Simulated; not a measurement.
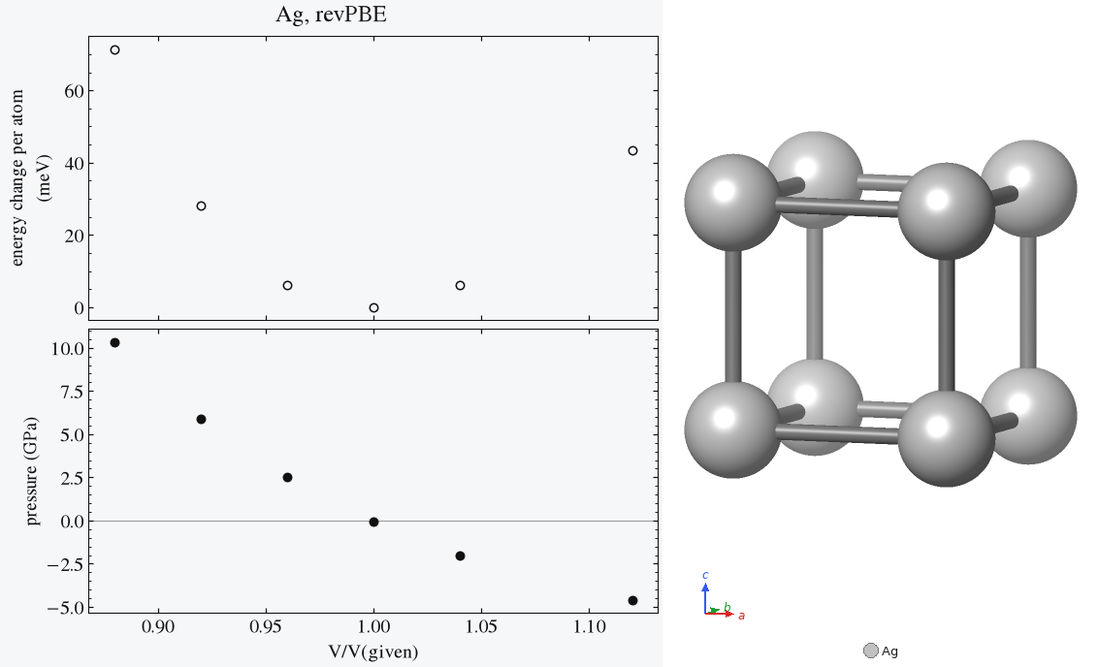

The picture above shows the energy change per atom and pressure against V/V(given) for Ag, space group Pm-3m (No. 221). The conventional cell is drawn beside the plot.

Cell as given: a = 2.786 Å, b = 2.786 Å, c = 2.786 Å, α = 90.00°, β = 90.00°, γ = 90.00°; 1 atom.

How it was computed, with an electronic-structure code: plane-wave DFT, scalar-relativistic PAW made under PBE with cores redone for the functional, no dispersion; the given relaxed cell is scaled uniformly, energy at zero smearing counts from the unscaled cell, pressure at the given Fermi-Dirac smearing is positive in compression. Level: revPBE, no spin polarisation.

- wave cutoff: 420 eV
- smearing width: 0.1 eV
- k mesh: 18×18×18

V(given) is 21.62 Å³/atom.

The point at V/V(given) 1.08 is left out of the plot. What does the calculation give there?

| V/V(given) | energy change per atom (meV) | pressure (GPa) |
| --- | --- | --- |
| 1.08 | 21.37 | −3.50 |

Time and hardware: 7 timed runs behind this (revPBE equation of state) needed 1.7 to 2.6 s of wall time each (median 1.9 s), on 2 threads (processor not recorded). The program was a development build.
